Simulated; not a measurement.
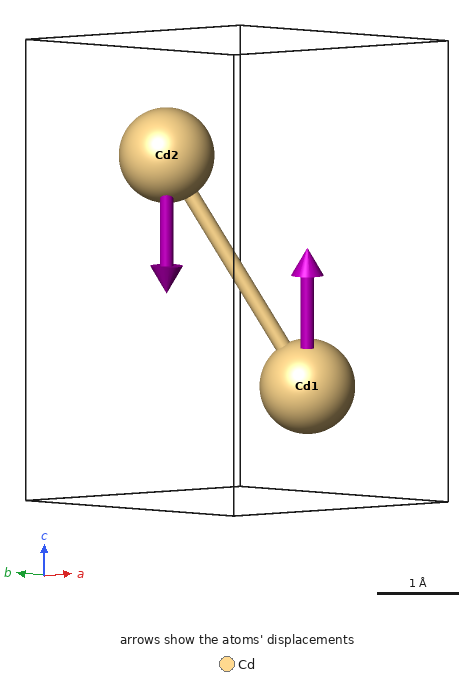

One vibrational mode of solid Cd (a generated structure) at the zone centre. Displacements are drawn as purple arrows; their common scale and sign are arbitrary. A ball-and-stick model of the conventional cell, seen from a free direction. Lengths and directions refer to the drawn axes.

The calculation used DFT PBE, scalar-relativistic, plane waves, PAW.

Input file:
```yaml
crystal:
  lattice:
    - [1.5150327395, -2.6241144841, 0.0]
    - [1.5150327395, 2.6241144841, 0.0]
    - [0.0, 0.0, 5.7709359386]
  atoms:
    - { symbol: Cd, position: [0.3333331537, 0.6666668463, 0.25] }
    - { symbol: Cd, position: [0.6666668463, 0.3333331537, 0.75] }
basis:
  ecutwfc: 420
kpoints:
  mp_grid: { grid: [24, 24, 10] }
hamiltonian:
  xc: pbe
scf:
  occupations: { method: fermi_dirac, width: 0.15 }
output:
  eigenvalues: true
phonons:
  method: dfpt
  eigenvectors: true
```

Launched with:
```bash
dft run input.yaml --threads 1 --pin off --max-ram 2560MiB --backend cpu --events-out ev --progress --plain --runs-dir out
```

The frequencies depend somewhat on the k-mesh and the smearing.

### What mode is this, and where does it lie in the spectrum?

This is the B₁g mode at 86 cm⁻¹, the highest optical level, silent by symmetry (neither infrared- nor Raman-active). All motion is along c; atoms of one kind move against one another, with no net shift of their sublattice.

The PBE phonon run behind this took 6.8 min (wall time) on one thread of Arm Neoverse V1, with a peak memory of 2 GiB. The host was shared, and the program was a development build.
